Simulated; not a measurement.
## Band-structure calculation of ZnO

The run: band-structure calculation of ZnO (2 atoms in the cell). Method and program: DFT LDA, scalar-relativistic, plane waves, PAW, no spin polarisation.

The structure was made by a generator, so it may or may not be a known phase. Figures and captions count atoms from 1; the log counts them from 0 in places.

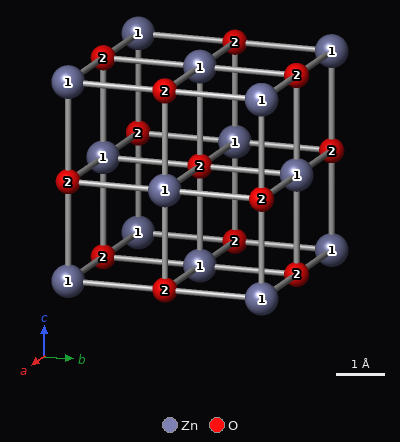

Figure 1. The input geometry (ball-and-stick view of the cell 4 times as large as that of the calculation, set on its symmetry axes, seen slightly off an axis; atoms are numbered from 1 in the order of the input). Near neighbours in the crystal (not all of them lie inside the picture): Zn has 6 O at 2.16 Å; O has 6 Zn at 2.16 Å.

## The input
```yaml
crystal:
  lattice:
    - [0.0, 2.1648613428, 2.1648613428]
    - [2.1648613428, 0.0, 2.1648613428]
    - [2.1648613428, 2.1648613428, 0.0]
  atoms:
    - { symbol: Zn, position: [0.0, 0.0, 0.0] }
    - { symbol: O, position: [0.5, 0.5, 0.5] }
basis:
  ecutwfc: 420
kpoints:
  mp_grid: { grid: [12, 12, 12] }
  band_path:
    path:
      - [[0.0, 0.0, 0.0], [0.5, 0.0, 0.5], [0.625, 0.25, 0.625]]
      - [[0.375, 0.375, 0.75], [0.0, 0.0, 0.0], [0.5, 0.5, 0.5], [0.5, 0.25, 0.75], [0.5, 0.0, 0.5]]
    npoints: 14
hamiltonian:
  xc: lda
scf:
  occupations: { method: gaussian, width: 0.02 }
  n_extra_bands: 6
output:
  forces: true
  stress: true
  eigenvalues: true
  populations: true
  dos: { projected: true, de: 0.02, nscf_kmesh: { grid: [18, 18, 18] } }
  bader: true
  write_density: true
  write_potential: true
  elf: true
  volumetric_format: npy
```

Hardware: 1 thread of Arm Neoverse V2, 24 GiB of memory available, shared host.

Run as:
```bash
dft run input.yaml --threads 1 --pin off --max-ram 2560MiB --backend cpu --events-out ev --progress --plain --runs-dir out
```

## The program's output
```
scf.n_extra_bands = 6 over 9 filled bands (N_el = 18.0): the run solves 15 bands
Engine: dft, aarch64-unknown-linux-gnu
Pseudopotentials: kind: paw
Pseudopotential: Zn, paw, valence charge 12, recommended cutoff 420 eV (normal), Zn.paw
Pseudopotential: O, paw, valence charge 6, recommended cutoff 420 eV (normal), O.paw
Functional definition: SPW92
  exchange = slater_x
  correlation = pw_c
Crystal: 2 atoms, lattice volume = 20.292 Å³
Basis set: ecut = 420 eV, 411 PW (Γ)
Bands: 15, of which v1, the nominal top of the filled ones, is band 9 counted from 1 (8 counted from 0)
Symmetry: 48 space group operations
Space group: Fm-3m (ITA 225), of the structure as read, at distance tolerance 2.7e-5 Å
k-points: 72 of 1728
Non-local potential: Zn, projectors of the file, l = 0: 2, l = 1: 2, l = 2: 3, l = 3: 1
Non-local potential: O, projectors of the file, l = 0: 2, l = 1: 2, l = 2: 1
PAW form: soft (Blöchl's): semilocal exchange-correlation on the pseudo side does not see the compensation charge
PAW frozen core: Zn, regenerated for the run's functional, and the local potential with it (the file was generated under x = pbe(κ = 0.804, μ = 0.2195149727645171), c = pbe(β = 0.06672455060314922))
PAW frozen core: O, regenerated for the run's functional, and the local potential with it (the file was generated under x = pbe(κ = 0.804, μ = 0.2195149727645171), c = pbe(β = 0.06672455060314922))
PAW one-centre angular grid: Zn, 590 points (default); XC on 64 Gauss nodes
PAW one-centre angular grid: O, 110 points (default); XC on 64 Gauss nodes
Initial density: superposition of atomic densities (neutral atoms: chi_scale 0, normalization atom), corrected by the library's trained network
Initial wavefunctions: pseudopotential atomic-orbital guess
Functional: x = slater, c = lda
SCF iter   1: F=—  HF=-3801.691061 eV  |F-HF|=—  |Δ(HF+E_count)|=         —  Δρ=1.89e-2  dr2=6.23e-2  ethr=1.77e-3  ⟨swp⟩=5.1  Hψ=5485  notcnv=0
preconditioner: auto → none  [insulator: Δε(μ)=0.561 eV  Ē_g=18.919 eV  σ=0.020 eV  W_gap=1.00  n_scr=8 (ndim 8)  ℏωp=35.0 eV  f_vac=0.000  D(μ)=0.00/eV (n_scr^D=0)  ε∞_Penn≈4.4]
SCF iter   2: F=—  HF=-3801.677108 eV  |F-HF|=—  |Δ(HF+E_count)|=   1.40e-2  Δρ=6.85e-3  dr2=1.06e-2  ethr=3.46e-4  ⟨swp⟩=2.0  Hψ=1958  notcnv=0  defer=100
SCF iter   3: F=—  HF=-3801.674949 eV  |F-HF|=—  |Δ(HF+E_count)|=   2.16e-3  Δρ=3.79e-3  dr2=1.27e-3  ethr=5.89e-5  ⟨swp⟩=2.1  Hψ=1735  notcnv=0  defer=108
SCF iter   4: F=—  HF=-3801.674197 eV  |F-HF|=—  |Δ(HF+E_count)|=   7.51e-4  Δρ=7.56e-4  dr2=4.28e-5  ethr=7.04e-6  ⟨swp⟩=2.0  Hψ=2058  notcnv=0  defer=108
SCF iter   5: F=—  HF=-3801.674190 eV  |F-HF|=—  |Δ(HF+E_count)|=   7.85e-6  Δρ=8.85e-5  dr2=6.68e-7  ethr=2.38e-7  ⟨swp⟩=2.4  Hψ=1642  notcnv=0  defer=108
SCF iter   6: F=-3801.674190 eV  HF=-3801.674190 eV  |F-HF|=2.97e-8  |Δ(HF+E_count)|=   2.33e-8  Δρ=1.46e-5  dr2=3.19e-8  ethr=5.56e-10  ⟨swp⟩=10.4  Hψ=7081  notcnv=0
SCF 1 converged in 6 iterations: F = -3801.674190 eV  dr2 = 3.19e-8
  greatest PAW one-centre occupation: 0.993 electrons in one spin orbital (limit 2), on the Zn atom at site 0 (counted from 0), in its partial waves of l = 2
NSCF: frozen V_eff on 86 k-points
NSCF: frozen V_eff on 195 k-points
SCF converged after 6 iterations
Free energy (F): -3801.674190 eV
Harris-Foulkes:  -3801.674190 eV  (|F-HF|=2.97e-8)
Internal energy: -3801.674190 eV  (E = F + TS)
E sigma→0 (E₀):  -3801.674190 eV
Fermi energy:    9.369240 eV
--- Per-component energies (eV) ---
  E_band       = 63.877987
  E_kinetic    = 304.405512
  E_local      = -1740.365975  (includes V_loc(G=0)·N_el)
  E_nonlocal   = 673.529398
  E_hartree    = 708.305909
  E_xc         = -206.504066
  E_vxc        = -144.990134  (∫ρ·V_xc dr)
  E_paw        = -1909.422804  (= ΣΔE_a)
  E_vpaw       = -445.312582  (= ΣTr[D̂ρ^β])
  E_aug_tail   = 0.002095  (compensation charges beyond the density's cutoff)
  E_ewald      = -1633.278321
  E_core_change = 1.654063  (= ΣΔE_core)
  E_smearing   = -0.000000  (= −TS)
  E_closure    = -0.000000  (closes the sum)
  Σ components = -3801.674190   (vs F -3801.674190, Δ=0.00e0)
--- Forces (eV/Å), atoms counted from 1 ---
  atom   1  Zn    -0.00000000     0.00000000    -0.00000000
  atom   2  O      0.00000000    -0.00000000     0.00000000
  max |Σ_I F_I| component: 1.28e-29 eV/Å
--- Stress (GPa, compression-positive) ---
      -14.133234       0.000000       0.000000
        0.000000     -14.133234       0.000000
       -0.000000       0.000000     -14.133234
  P = ⅓ Tr σ = -14.1332 GPa (-141.332 kbar)
--- Band table (eV; the first three rows and the last of 72) ---
  k-point 0: bands = ["-9.0024", "4.0929", "4.0929", "4.0929", "4.2938", "4.2938", "7.7671", "7.7671", "7.7671", "9.7250", "26.5912", "26.5912", "26.5912", "26.9136", "27.6271"]
  k-point 1: bands = ["-8.9270", "4.0481", "4.0929", "4.0929", "4.2307", "4.2307", "7.1012", "7.8676", "7.8676", "10.4507", "24.2451", "25.9607", "25.9607", "27.2467", "27.8538"]
  k-point 2: bands = ["-8.7130", "3.8482", "3.9482", "3.9482", "4.2237", "4.2237", "6.1323", "8.1212", "8.1212", "11.6521", "21.9487", "24.6835", "24.6835", "27.1580", "28.4696"]
  k-point 71: bands = ["-7.4563", "3.4384", "3.5218", "3.5218", "4.5942", "4.7940", "5.6531", "5.6531", "6.8788", "15.4502", "19.2019", "19.2019", "20.6473", "29.4665", "29.4665"]
--- Löwdin populations: 2 sites ---
  site symbol       q [e]
     0     Zn     10.6267
     1      O      7.2013
  spilling = 0.009556 (of n_electrons = 18.000000)
--- Bader charges: 2 sites ---
  site symbol  charge [e]  shift [e]
     0     Zn      1.2254     0.0041
     1      O     -1.2254     0.0041
  estimated error of the sums over rays = 3.4e-4 e
```

## File bader_charges.tsv
```
# site	symbol	x_ang	y_ang	z_ang	partial_charge_e	electrons	volume_ang3	relative_density_drop	shared_charge_e	partial_wave_shift_e
# quadrature_error_electrons = 3.4e-4
0	Zn	0.0000	0.0000	0.0000	1.22536	28.77464	9.16	-	1.22536	0.00408
1	O	2.1649	2.1649	2.1649	-1.22536	9.22536	11.13	-	-1.22536	0.00408
```

## File populations.tsv
```
# site	symbol	l	j	q
# orbitals = lowdin
# n_electrons = 18.000000
# spilling = 0.009556
0	Zn	0_4S	-	0.640201
0	Zn	2_3D	-	9.986464
1	O	0_2S	-	1.893103
1	O	1_2P	-	5.308219
```

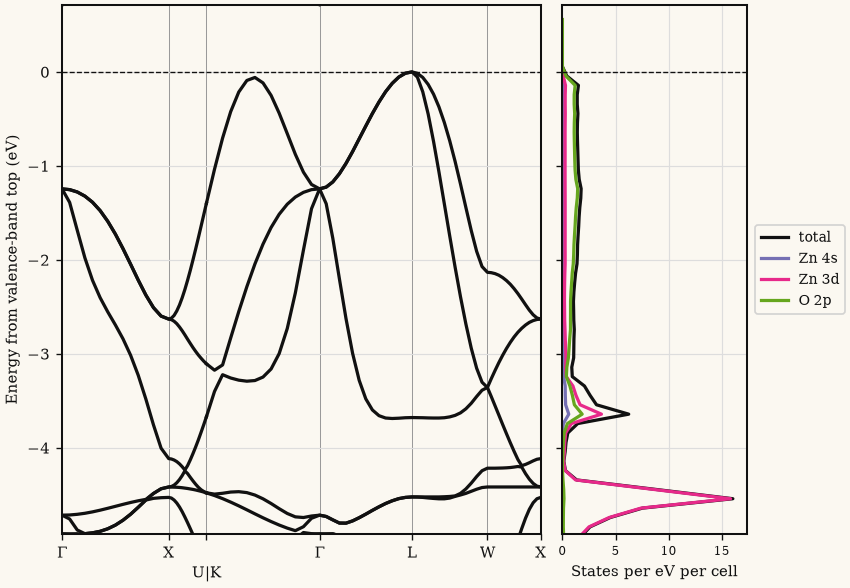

Figure 2. Band structure along Γ–X–U|K–Γ–L–W–X and density of states (projected on Löwdin-orthogonalised atomic shells), with energies from the valence-band top. There is a gap of 0.71 eV on this path, indirect, from L to Γ.

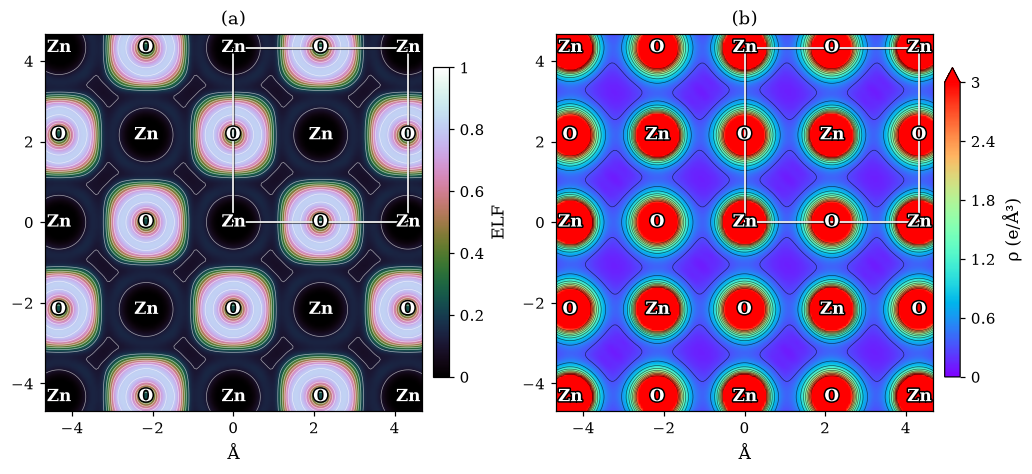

Figure 3. (a) ELF; (b) valence charge density (pseudo) on the (001) plane of the conventional cell. The plane passes through Zn and O nuclei. Zn–O (2.16 Å): the density is about 0.39 e/Å³ at the midpoint; the ELF is about 0.20 at the midpoint. Away from the nuclei the density in this plane falls to 0.11 e/Å³ at its lowest. The fields are those of the smooth PAW valence density.

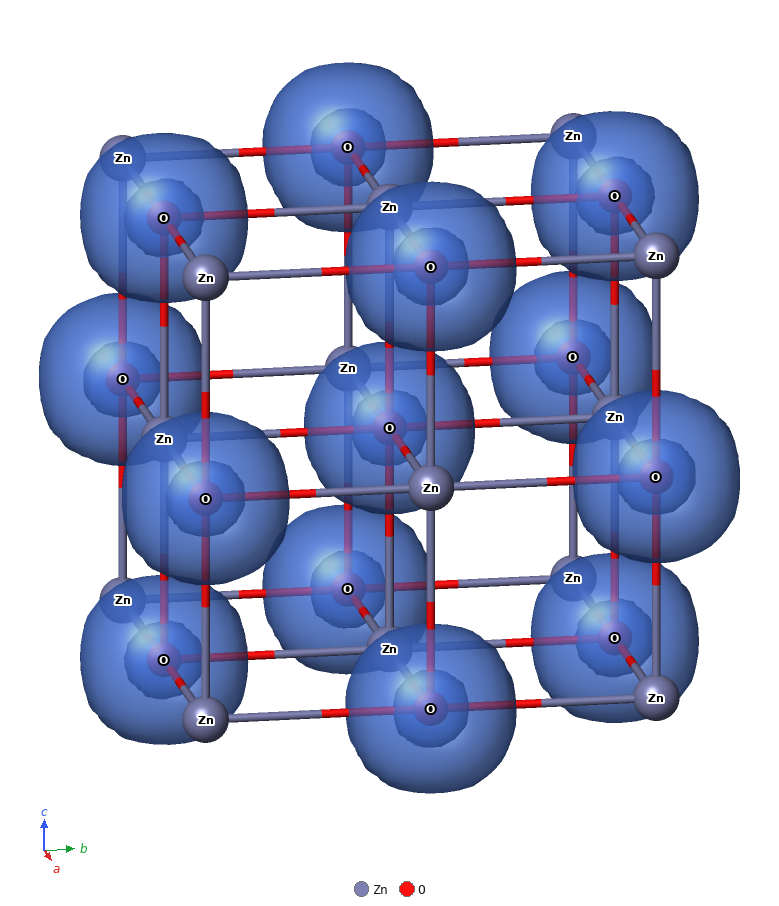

Figure 4. Isosurface of the electron localisation function at 0.7 (blue), seen slightly off an axis. Core shells and regions of very low density are left out. Sticks mark near contacts. The outline is the cell set on symmetry axes. Values along some short contacts: Zn–O (2.16 Å): the ELF is about 0.20 at the midpoint.

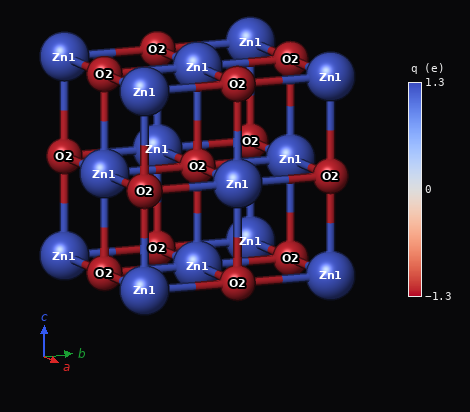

Figure 5. Bader charges, as the colour of each atom (ball-and-stick view of the cell 4 times as large as that of the calculation, set on its symmetry axes, seen slightly off an axis; atoms are numbered from 1 in the order of the input). By element: Zn +1.23 and O −1.23 e.

## Key numbers

- outcome: converged
- space group (tolerance 0.01 Å): Fm-3m (225)
- electrons treated: 18
- free energy: −3801.6742 eV
- Fermi energy: 9.369 eV
- gap on the k-point mesh: 0.71 eV
- gap on the band path: 0.71 eV
- pressure: −14.13 GPa
- largest force (length of the vector): under 0.001 eV/Å
- wall time: 13 s
- peak memory: 0.29 GiB

## Notes

The cell is under a tension of 14.1 GPa at this level, so it is not at its volume of zero pressure.
